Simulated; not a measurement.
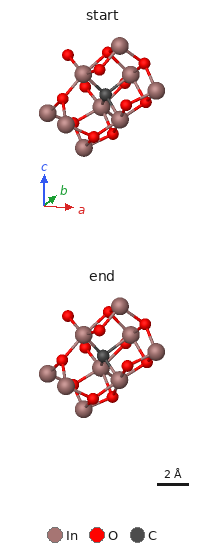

The structure of a defect cell of composition In32O47C (cell charge −1) before (top) and after (bottom) a relaxation, at one scale.

The picture is a ball-and-stick view of the atoms within 4.2 Å of the atom that moves most (axes of the cell of the calculation (origin shifted)), seen slightly off an axis.

Theory: DFT, PBEsol, PAW, plane waves. (plane-wave cutoff 420 eV; k-point mesh 1 × 1 × 1; mesh shifted by (0.25, 0.25, 0.25); collinear spin; atoms relaxed in a fixed cell; force threshold 0.03 eV/Å; at most 80 steps)

Question: Summarise the run.

Answer: Over 4 geometry steps the energy falls by 1.191 eV per cell of the calculation. Largest force component: 1.9 eV/Å at the start, 0.016 eV/Å at the end. The atom that moves furthest is the C atom (0.17 Å roughly along [−3 −2 0]). Largest moves by element: C 0.17 Å, O 0.13 Å, In 0.06 Å. The lattice vectors keep their values. Near-neighbour distances that change, for instance: C–In 2.140 → 2.325 Å, C–In 2.239 → 2.121 Å, In–O 2.218 → 2.334 Å, In–O 2.251 → 2.351 Å. Among the angles between lasting bonds that change: In–C–In 101.1° → 96.3°, O–In–C 76.0° → 80.8°, In–C–In 123.6° → 127.9°.

Limits of the set-up: the cell is charged, on a uniform background, and energies carry no finite-size correction.

Cost: the PBEsol relaxation behind this (80 atoms in its input) took 6.7 s of wall time on one NVIDIA GB200 GPU, with 8 threads of Arm Neoverse V2. Command: `dft run in.yaml --threads 8 --pin off --max-ram 118750MiB --runs-dir r --events-out ev --progress --plain --backend cuda --devices 0, --max-vram 170GiB`. The host was shared with other jobs. The program was a development build.
